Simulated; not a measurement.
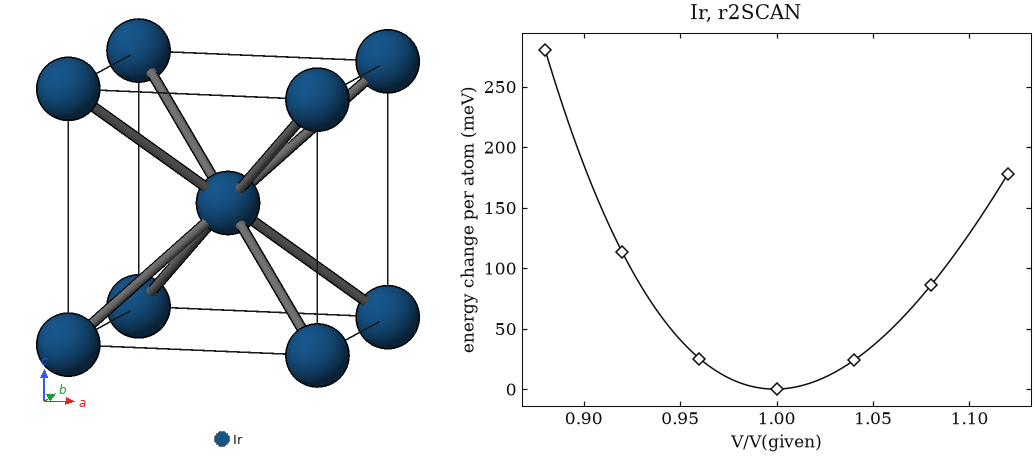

The figure shows the energy change per atom against V/V(given) for Ir, space group Im-3m (No. 229). The conventional cell is drawn beside the plot.

Starting cell:
```yaml
crystal:
  lattice:
    - [-1.54411, 1.54411, 1.54411]
    - [1.54411, -1.54411, 1.54411]
    - [1.54411, 1.54411, -1.54411]
  atoms:
    - { symbol: Ir, position: [0.00000, 0.00000, 0.00000] }
```

Calculation: plane-wave DFT, scalar-relativistic PAW made under PBE with cores redone for the functional, no dispersion; the given relaxed cell is scaled uniformly, energy at zero smearing counts from the unscaled cell, pressure at the given Fermi-Dirac smearing is positive in compression. Level: r2SCAN, no spin polarisation.

wave cutoff 500 eV; smearing width 0.1 eV; k mesh 16×16×16.

V(given) is 14.73 Å³/atom.

From this curve and the settings, what does the calculation give for the pressure at the same points?

The pressure falls from 58.56 GPa at V/V(given) 0.88 to −28.08 GPa at 1.12, and changes sign near 1.00.

| V/V(given) | pressure (GPa) |
| --- | --- |
| 0.88 | 58.56 |
| 0.92 | 34.29 |
| 0.96 | 15.17 |
| 1.00 | 0.13 |
| 1.04 | −11.68 |
| 1.08 | −20.91 |
| 1.12 | −28.08 |

Timing: 7 timed runs behind this (r2SCAN equation of state) needed 5.1 to 10 s of wall time each (median 5.9 s), on one thread of Intel Xeon Platinum 8259CL (Skylake/Cascade Lake). Launch command: `dft run input.yaml --threads 1 --pin off --max-ram 3584MiB --backend cpu --events-out ev --progress --plain --runs-dir out`. The hosts were shared, and the program was a development build.
